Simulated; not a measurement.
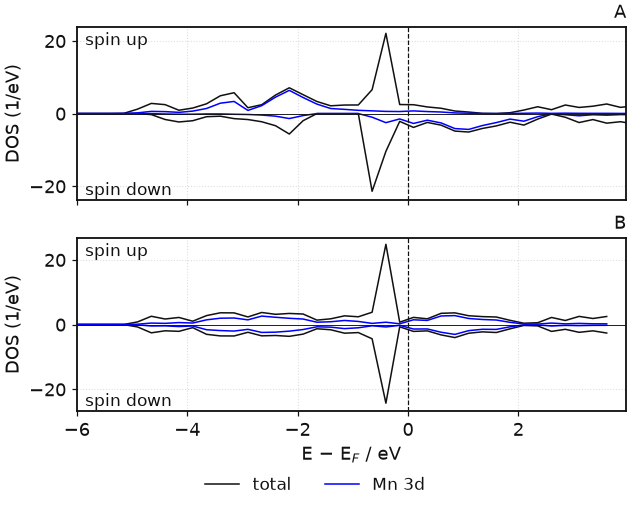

Spin-resolved densities of states of YbMn$_{2}$Sb$_{2}$, space group P1 (No. 1), 5 atoms in the cell, in two magnetic states on the same cell (spin down negative; each from its own Fermi level). DFT with PBE, PAW plane waves, spin-polarised, 5×5×3 k mesh, 420 eV cutoff, Fermi-Dirac smearing of 0.1 eV.

Q: Which panel is which state: ferromagnetic and antiferromagnetic?

A: A is ferromagnetic (net moment 6.7 μB, local moments 7.3 μB in all, metal); B is antiferromagnetic (net moment 0.0 μB, local moments 7.9 μB in all, metal). Unequal spin channels mark a net moment; equal ones mean that moments cancel or are absent.

Q: Which of these states is lowest in energy?

A: The antiferromagnetic one; the ferromagnetic state lies 71 meV an atom higher. Other orders weren't compared here.

The atoms aren't at rest in this cell (largest force 5.7 eV/Å), so the relaxed material can differ. Spin-orbit coupling is left out, which matters for Yb.

Cost: two timed runs behind this (inputs of 5 atoms) took 2.5 min of wall time each, on one thread (processor not recorded). The program was a development build.
